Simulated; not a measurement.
System: LuSe, space group Fm-3m (No. 225) (cell built by us, not taken from a database).

Starting cell:
```cif
data_structure
_symmetry_space_group_name_H-M 'P 1'
_symmetry_Int_Tables_number 1
_cell_length_a 3.9501
_cell_length_b 3.9501
_cell_length_c 3.9501
_cell_angle_alpha 60.000
_cell_angle_beta 60.000
_cell_angle_gamma 60.000
_cell_volume 43.58
loop_
_atom_site_label
_atom_site_type_symbol
_atom_site_fract_x
_atom_site_fract_y
_atom_site_fract_z
_atom_site_occupancy
Lu1 Lu 0.50000 0.50000 0.50000 1
Se1 Se 0.00000 0.00000 0.00000 1
```

Input of one of the runs behind the figure:
```
crystal:
  lattice:
    - [0.0, 2.7931147943, 2.7931147943]
    - [2.7931147943, 0.0, 2.7931147943]
    - [2.7931147943, 2.7931147943, 0.0]
  atoms:
    - { symbol: Lu, position: [0.5, 0.5, 0.5] }
    - { symbol: Se, position: [0.0, 0.0, 0.0] }
basis:
  ecutwfc: 420
  ecutrho_ratio: 4
kpoints:
  mp_grid: { grid: [8, 8, 8] }
hamiltonian:
  xc: pbe
  dispersion: d4
scf:
  occupations: { method: gaussian, width: 0.05 }
output:
  forces: true
  stress: true
  eigenvalues: true
```

Command:
```bash
dft run input.yaml --threads 4 --pin off --max-ram 6144MiB --backend cpu --events-out ev --progress --plain --runs-dir out
```

Method: plane-wave density functional theory, PAW datasets, Gaussian smearing 0.05 eV: equation of state, the given zero-pressure cell scaled in volume with shape and atoms relaxed (as far as symmetry leaves them free). Level: PBE with D4, no spin polarisation. The state reached is without moments.

```
                setting   value
exact exchange fraction       0
          fraction rule   fixed
     exchange screening   0 1/Å
            wave cutoff  420 eV
                 k mesh   8×8×8
```

V(given) is 21.79 Å³/atom.

Predict the energy above the given cell and pressure against V/V(given). The V/V(given) takes the values 0.96, 0.98, 1.00, 1.02, 1.04.

The energy above the given cell is 10.56 meV/atom at V/V(given) 0.96 and 9.13 meV/atom at 1.04; the lowest computed point is at V/V(given) 1.00 (0.00 meV/atom), and no other minimum shows among the points. The pressure falls from 4.03 GPa at V/V(given) 0.96 to −3.19 GPa at 1.04, and changes sign near 1.00. The bulk modulus is 90.1 GPa. The bulk modulus pressure slope is 4.55.

```tsv
V/V(given)	energy above the given cell (meV/atom)	pressure (GPa)
0.96	10.56	4.03
0.98	2.54	1.90
1.00	0.00	0.00
1.02	2.38	-1.71
1.04	9.13	-3.19
```

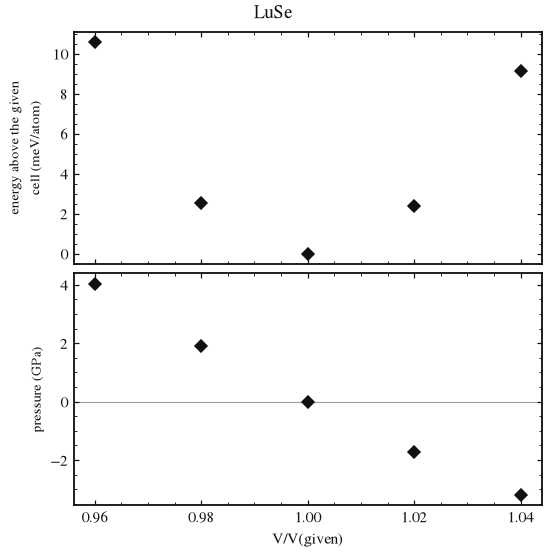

Caveats: no spin-orbit coupling, which matters for these elements.

Time and hardware: 5 of the runs behind this (inputs of 2 atoms) took 0.91 to 0.99 s of wall time each (median 0.96 s), on 4 threads of Arm Neoverse V1. The hosts were shared, so the times are rough. The program was a development build.
